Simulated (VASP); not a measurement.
# Run report: Sc2C, geometry relaxation (part 2 of 4)

Sc2C (3 atoms in the cell); Kohn-Sham DFT of a periodic cell, PBE, VASP PAW PBE potentials, recommended, no spin polarisation (VASP 6.6.1); cutoff 600 eV, 9×9×4 k-mesh, Gaussian smearing of 0.05 eV. The structure was made by a generator; it need not be a known phase.

Geometry of the input (Å; fractional positions):
```
3.2593  0.0000  0.0000
-1.6297  2.8226  0.0000
0.0000  0.0000  7.3783
Sc 0.0000  0.0000  0.7340
Sc 0.0000  0.0000  0.2660
C  0.0000  0.0000  0.0000
```

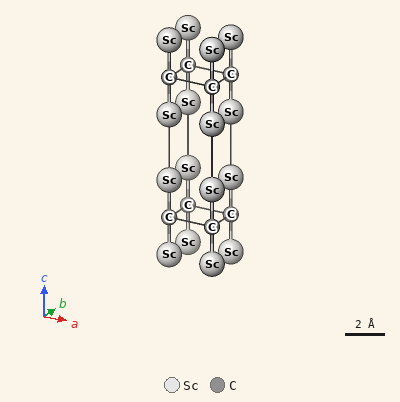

**Figure 1.** The starting structure (ball-and-stick view of the cell of the calculation, seen slightly off an axis).

### OSZICAR, continued
```
DAV:   5    -0.177216483728E+02    0.37218E-04   -0.20306E-04  2024   0.140E-01    0.138E-02
DAV:   6    -0.177216486732E+02   -0.30041E-06   -0.80810E-06  2057   0.301E-02    0.465E-03
DAV:   7    -0.177216491013E+02   -0.42811E-06   -0.23246E-06  1801   0.107E-02    0.913E-04
DAV:   8    -0.177216492080E+02   -0.10666E-06   -0.17155E-07  1065   0.531E-03    0.464E-04
DAV:   9    -0.177216492683E+02   -0.60355E-07   -0.33626E-08   650   0.203E-03
  15 F= -.17721649E+02 E0= -.17719368E+02  d E =-.163855E-02
       N       E                     dE             d eps       ncg     rms          rms(c)
DAV:   1    -0.177255266835E+02   -0.38775E-02   -0.17830E-01  1684   0.943E+00    0.357E-01
DAV:   2    -0.177238455389E+02    0.16811E-02   -0.43313E-02  2020   0.141E+00    0.264E-01
DAV:   3    -0.177222610566E+02    0.15845E-02   -0.17163E-02  2132   0.796E-01    0.117E-01
DAV:   4    -0.177219703509E+02    0.29071E-03   -0.14477E-03  2088   0.277E-01    0.474E-02
DAV:   5    -0.177219575561E+02    0.12795E-04   -0.67722E-05  2048   0.803E-02    0.793E-03
DAV:   6    -0.177219577067E+02   -0.15057E-06   -0.26046E-06  2055   0.173E-02    0.267E-03
DAV:   7    -0.177219579728E+02   -0.26614E-06   -0.78653E-07  1325   0.635E-03    0.542E-04
DAV:   8    -0.177219580399E+02   -0.67081E-07   -0.85675E-08   710   0.593E-03
  16 F= -.17721958E+02 E0= -.17719616E+02  d E =-.194732E-02
       N       E                     dE             d eps       ncg     rms          rms(c)
DAV:   1    -0.177222036339E+02   -0.24566E-03   -0.11476E-02  1684   0.239E+00    0.907E-02
DAV:   2    -0.177220942967E+02    0.10934E-03   -0.28026E-03  2020   0.358E-01    0.676E-02
DAV:   3    -0.177219925898E+02    0.10171E-03   -0.11298E-03  2133   0.203E-01    0.303E-02
DAV:   4    -0.177219731928E+02    0.19397E-04   -0.10004E-04  2096   0.715E-02    0.120E-02
DAV:   5    -0.177219720851E+02    0.11077E-05   -0.45064E-06  2040   0.206E-02    0.203E-03
DAV:   6    -0.177219721188E+02   -0.33721E-07   -0.14529E-07  1121   0.440E-03
  17 F= -.17721972E+02 E0= -.17719618E+02  d E =-.196140E-02
       N       E                     dE             d eps       ncg     rms          rms(c)
DAV:   1    -0.177260800271E+02   -0.41079E-02   -0.15464E-01  1805   0.804E+00    0.404E-01
DAV:   2    -0.177229130613E+02    0.31670E-02   -0.13897E-02  1694   0.139E+00    0.144E-01
DAV:   3    -0.177226567495E+02    0.25631E-03   -0.50087E-03  2087   0.642E-01    0.107E-01
DAV:   4    -0.177224225569E+02    0.23419E-03   -0.19004E-03  2096   0.214E-01    0.455E-02
DAV:   5    -0.177224077092E+02    0.14848E-04   -0.12110E-04  2109   0.102E-01    0.920E-03
DAV:   6    -0.177224072054E+02    0.50380E-06   -0.86211E-06  2102   0.393E-02    0.197E-03
DAV:   7    -0.177224073010E+02   -0.95588E-07   -0.31214E-07  1283   0.649E-03
  18 F= -.17722407E+02 E0= -.17720002E+02  d E =-.435182E-03
       N       E                     dE             d eps       ncg     rms          rms(c)
DAV:   1    -0.177253739708E+02   -0.29668E-02   -0.12059E-01  1805   0.710E+00    0.356E-01
DAV:   2    -0.177228993673E+02    0.24746E-02   -0.10944E-02  1710   0.123E+00    0.128E-01
DAV:   3    -0.177227079886E+02    0.19138E-03   -0.40960E-03  2086   0.572E-01    0.967E-02
DAV:   4    -0.177225124110E+02    0.19558E-03   -0.15546E-03  2112   0.192E-01    0.402E-02
DAV:   5    -0.177225006930E+02    0.11718E-04   -0.92420E-05  2083   0.906E-02    0.807E-03
DAV:   6    -0.177225003157E+02    0.37725E-06   -0.63951E-06  2087   0.349E-02    0.172E-03
DAV:   7    -0.177225004004E+02   -0.84679E-07   -0.25354E-07  1235   0.571E-03
  19 F= -.17722500E+02 E0= -.17720062E+02  d E =-.528282E-03
       N       E                     dE             d eps       ncg     rms          rms(c)
DAV:   1    -0.177249346949E+02   -0.24344E-02   -0.10738E-01  1478   0.694E+00    0.287E-01
DAV:   2    -0.177251526719E+02   -0.21798E-03   -0.47147E-02  2146   0.151E+00    0.295E-01
DAV:   3    -0.177229210764E+02    0.22316E-02   -0.17330E-02  2142   0.730E-01    0.102E-01
DAV:   4    -0.177226524105E+02    0.26867E-03   -0.96068E-04  2020   0.321E-01    0.139E-02
DAV:   5    -0.177226481596E+02    0.42509E-05   -0.34730E-05  1956   0.735E-02    0.632E-03
DAV:   6    -0.177226482800E+02   -0.12044E-06   -0.28902E-06  1981   0.214E-02    0.222E-03
DAV:   7    -0.177226485163E+02   -0.23625E-06   -0.25627E-07  1036   0.915E-03    0.782E-04
DAV:   8    -0.177226485832E+02   -0.66952E-07   -0.50180E-08   653   0.316E-03
  20 F= -.17722649E+02 E0= -.17720232E+02  d E =-.148183E-03
       N       E                     dE             d eps       ncg     rms          rms(c)
DAV:   1    -0.177226500009E+02   -0.14847E-05   -0.61562E-05  1480   0.165E-01    0.701E-03
DAV:   2    -0.177226502146E+02   -0.21365E-06   -0.28931E-05  2144   0.375E-02    0.745E-03
DAV:   3    -0.177226486993E+02    0.15153E-05   -0.10897E-05  1564   0.181E-02    0.245E-03
DAV:   4    -0.177226486530E+02    0.46335E-07   -0.53473E-07  1340   0.977E-03
  21 F= -.17722649E+02 E0= -.17720233E+02  d E =-.148253E-03
       N       E                     dE             d eps       ncg     rms          rms(c)
DAV:   1    -0.177228464438E+02   -0.19774E-03   -0.70259E-03  1806   0.166E+00    0.877E-02
DAV:   2    -0.177226875578E+02    0.15889E-03   -0.63712E-04  1571   0.295E-01    0.296E-02
DAV:   3    -0.177226777561E+02    0.98017E-05   -0.20174E-04  2116   0.150E-01    0.220E-02
DAV:   4    -0.177226692579E+02    0.84982E-05   -0.73064E-05  2095   0.434E-02    0.106E-02
DAV:   5    -0.177226697869E+02   -0.52896E-06   -0.52104E-06  2101   0.160E-02    0.168E-03
DAV:   6    -0.177226697058E+02    0.81034E-07   -0.51514E-07  1422   0.487E-03
  22 F= -.17722670E+02 E0= -.17720248E+02  d E =-.210529E-04
```

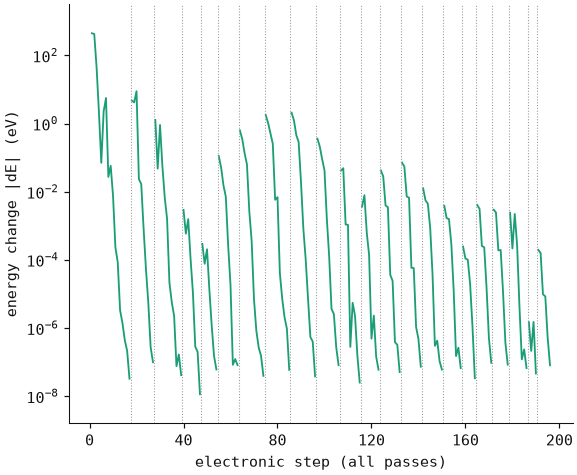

**Figure 2.** Convergence of the self-consistent field: energy change |dE| against the electronic step. Each stretch between dotted lines is the SCF of one geometry step of a relaxation. The 22 ionic steps take 4 to 17 electronic steps each. The density is held fixed in the first few steps, and dE rises again when its update begins.

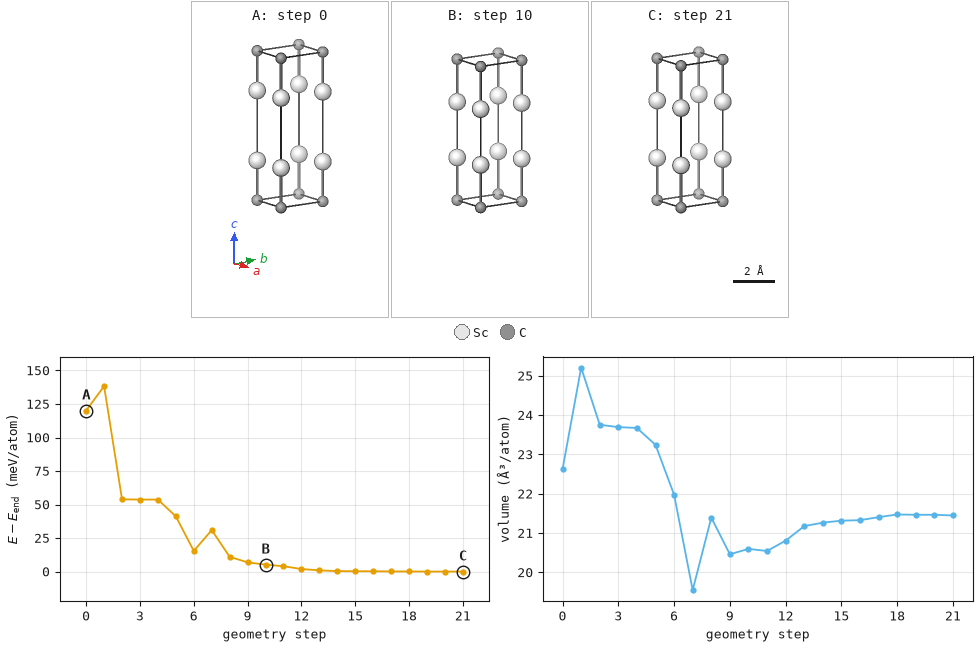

**Figure 3.** Frames of the relaxation (ball-and-stick view of the cell of the calculation, seen slightly off an axis) above the curves, on which the letters mark them (steps are counted from 0).

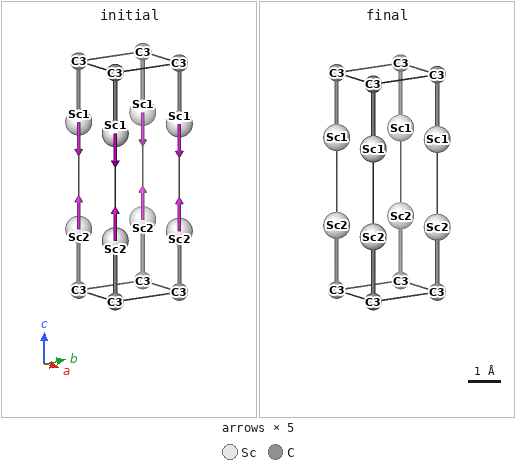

**Figure 4.** Before (left) and after (right) the relaxation, at one scale (ball-and-stick view of the cell of the calculation, seen slightly off an axis). The pink arrows give the displacements (without the part carried along by the change of the cell), magnified 5 times. The largest moves relative to the cell, 0.22 Å, are those of Sc1 and Sc2. C stays in place. Cell: a = b 3.259 → 3.257 Å (−0.1 %), c 7.378 → 7.006 Å (−5.1 %). Volume −5.2 %. Among the contacts that change: Sc1–C3 1.963 → 2.088 Å. The space group stays P6/mmm (No. 191). Over 21 geometry steps the energy falls by 120 meV per atom. The largest force component goes from 2.1 to 0.0072 eV/Å. (Atoms are counted from 1 in the order of the input.)

### Parts of OUTCAR
```
EDIFF = 1E-7
   EDIFFG = -0.01
   ENCUT = 600
   GGA = PE
   IBRION = 2
   ISIF = 3
   ISMEAR = 0
   LASPH = T
   LREAL = F
   NELM = 60
   NSW = 40
   PREC = Accurate

 ion  position               nearest neighbor table
   1  0.000  0.000  0.734-   3 1.96
   2  0.000  0.000  0.266-   3 1.96
   3  0.000  0.000  0.000-   1 1.96   2 1.96

  LATTYP: Found a hexagonal cell.
 ALAT       =     3.2593077700
 C/A-ratio  =     2.2637617803

  Lattice vectors:

 A1 = (   3.2593077700,   0.0000000000,   0.0000000000)
 A2 = (  -1.6296538800,   2.8226433300,   0.0000000000)
 A3 = (   0.0000000000,   0.0000000000,   7.3782963600)

Analysis of symmetry for initial positions (statically):
=====================================================================
 Subroutine PRICEL returns:
 Original cell was already a primitive cell.

 Routine SETGRP: Setting up the symmetry group for a
 hexagonal supercell.

 Subroutine GETGRP returns: Found 24 space group operations
 (whereof 24 operations were pure point group operations)
 out of a pool of 24 trial point group operations.

The static configuration has the point symmetry D_6h.

Analysis of symmetry for dynamics (positions and initial velocities):
=====================================================================
 Subroutine PRICEL returns:
 Original cell was already a primitive cell.

 Routine SETGRP: Setting up the symmetry group for a
 hexagonal supercell.

 Subroutine GETGRP returns: Found 24 space group operations
 (whereof 24 operations were pure point group operations)
 out of a pool of 24 trial point group operations.

The dynamic configuration has the point symmetry D_6h.

 Subroutine INISYM returns: Found 24 space group operations
 (whereof 24 operations are pure point group operations),
 and found     1 'primitive' translations

----------------------------------------------------------------------------------------

                                     Primitive cell

  volume of cell :      67.8793

  direct lattice vectors                    reciprocal lattice vectors
     3.259307770  0.000000000  0.000000000     0.306813615  0.177138923  0.000000000
    -1.629653880  2.822643330  0.000000000     0.000000000  0.354277846  0.000000000
     0.000000000  0.000000000  7.378296360     0.000000000  0.000000000  0.135532642

  length of vectors
     3.259307770  3.259307770  7.378296360     0.354277846  0.354277846  0.135532642

  position of ions in fractional coordinates (direct lattice)
     0.000000000  0.000000000  0.733972870
     0.000000000  0.000000000  0.266027130
     0.000000000  0.000000000  0.000000000

  ion indices of the primitive-cell ions
   primitive index   ion index
                 1           1
                 2           2
                 3           3

----------------------------------------------------------------------------------------

 KPOINTS: k-points

Automatic generation of k-mesh.
 Grid dimensions read from file:
 generate k-points for:    9    9    4

 Generating k-lattice:

  Cartesian coordinates                     Fractional coordinates (reciprocal lattice)
     0.034090402  0.019682103  0.000000000     0.111111111  0.000000000  0.000000000
     0.000000000  0.039364205  0.000000000     0.000000000  0.111111111  0.000000000
     0.000000000  0.000000000  0.033883161     0.000000000  0.000000000  0.250000000

  Length of vectors
     0.039364205  0.039364205  0.033883161

  Shift w.r.t. Gamma in fractional coordinates (k-lattice)
     0.000000000  0.000000000  0.000000000

 Subroutine IBZKPT returns following result:
 ===========================================

 Found     36 irreducible k-points:

 Following reciprocal coordinates:
            Coordinates               Weight
  0.000000  0.000000  0.000000      1.000000
  0.111111 -0.000000  0.000000      6.000000
  0.222222 -0.000000  0.000000      6.000000
  0.333333  0.000000  0.000000      6.000000
  0.444444 -0.000000  0.000000      6.000000
  0.111111  0.111111  0.000000      6.000000
  0.222222  0.111111  0.000000     12.000000
  0.333333  0.111111  0.000000     12.000000
  0.444444  0.111111  0.000000      6.000000
  0.222222  0.222222  0.000000      6.000000
  0.333333  0.222222  0.000000     12.000000
  0.333333  0.333333  0.000000      2.000000
  0.000000  0.000000  0.250000      2.000000
  0.111111 -0.000000  0.250000     12.000000
  0.222222 -0.000000  0.250000     12.000000
  0.333333  0.000000  0.250000     12.000000
  0.444444 -0.000000  0.250000     12.000000
  0.111111  0.111111  0.250000     12.000000
  0.222222  0.111111  0.250000     24.000000
  0.333333  0.111111  0.250000     24.000000
  0.444444  0.111111  0.250000     12.000000
  0.222222  0.222222  0.250000     12.000000
  0.333333  0.222222  0.250000     24.000000
  0.333333  0.333333  0.250000      4.000000
 [... further k-points ...]
   k-points           NKPTS =     36   k-points in BZ     NKDIM =     36   number of bands    NBANDS=     17
   number of dos      NEDOS =    301   number of ions     NIONS =      3
   total plane-waves  NPLWV =  47040
   dimension x,y,z NGX =    28 NGY =   28 NGZ =   60
   dimension x,y,z NGXF=    56 NGYF=   56 NGZF=  120
   ions per type =               2   1
   NGX,Y,Z   is equivalent  to a cutoff of  14.28, 14.28, 13.52 a.u.
   NGXF,Y,Z  is equivalent  to a cutoff of  28.56, 28.56, 27.04 a.u.
 SYSTEM =  unknown system
   PREC   = accura    normal or accurate (medium, high low for compatibility)
   ISTART =      0    job   : 0-new  1-cont  2-samecut
   ICHARG =      2    charge: 1-file 2-atom 10-const
   ISPIN  =      1    spin polarized calculation?
   LNONCOLLINEAR =      F non collinear calculations
   LSORBIT =      F    spin-orbit coupling
   LASPH  =      T    aspherical Exc in radial PAW
   ENCUT  =  600.0 eV  44.10 Ry    6.64 a.u.   6.51  6.51 14.74*2*pi/ulx,y,z
   NELM   =     60;   NELMIN=  2; NELMDL= -5     # of ELM steps
   EDIFF  = 0.1E-06   stopping-criterion for ELM
   LREAL  =      F    real-space projection
   EDIFFG = -.1E-01   stopping-criterion for IOM
   NSW    =     40    number of steps for IOM
   IBRION =      2    ionic relax: 0-MD 1-quasi-New 2-CG
   NFREE  =      1    steps in history (QN), initial steepest desc. (CG)
   ISIF   =      3    stress and relaxation
   ISYM   =      2    0-nonsym 1-usesym 2-fastsym
   POTIM  = 0.5000    time-step for ionic-motion
   TEBEG  =    0.0;   TEEND  =   0.0 temperature during run
   PSTRESS=    0.0 pullay stress
   NELECT =      26.0000    total number of electrons
   NUPDOWN=      -1.0000    fix difference up-down
   EMIN   =  10.00;   EMAX   =-10.00  energy-range for DOS
   EFERMI =   0.00;   METHOD = LEGACY
   ISMEAR =     0;   SIGMA  =   0.05  broadening in eV -4-tet -1-fermi 0-gaus
   EFERMI_NEDOS =   21; number of points for ismear=-14 and -15
   IALGO  =     38    algorithm
   IMIX   =      4    mixing-type and parameters
     AMIX     =   0.40;   BMIX     =  1.00
     AMIX_MAG =   1.60;   BMIX_MAG =  1.00
  volume/ion in A,a.u.               =      22.63       152.69
  Fermi-wavevector in a.u.,A,eV,Ry     =   1.188922  2.246737 19.232327  1.413536
  Thomas-Fermi vector in A             =   2.325041
   LORBIT       =      0    0 simple, 1 ext, 2 COOP (PROOUT), +10 PAW based schemes
   GGA     = PE    functional components
   LHFCALC =     F    Hartree Fock is set to
   AEXX    =    0.0000 exact exchange contribution
   IVDW    =     0    specifies the selected vdW correction
   LEPSILON=     F    determine dielectric tensor
   LRPA    =     F    only Hartree local field effects (RPA)
 conjugate gradient relaxation of ions
 non-spin polarized calculation
 Gauss-broadening in eV      SIGMA  =   0.05
  energy-cutoff  :      600.00
  volume of cell :       67.88
 maximum number of plane-waves:      2321
 NGX is ok and might be reduce to    28
   NGX = 13   NGY = 13   NGZ = 29

--------------------------------------- Ionic step        1  -------------------------------------------

 number of electron      25.9999997 magnetization
```

Run time: the PBE cell relaxation behind this (3 atoms in its input) needed 13 min (wall time) on one MPI rank of Intel Xeon Platinum 8259CL (Skylake/Cascade Lake). The command was `mpirun -np 1 vasp_std > vasp.out`. The host was shared with other jobs.
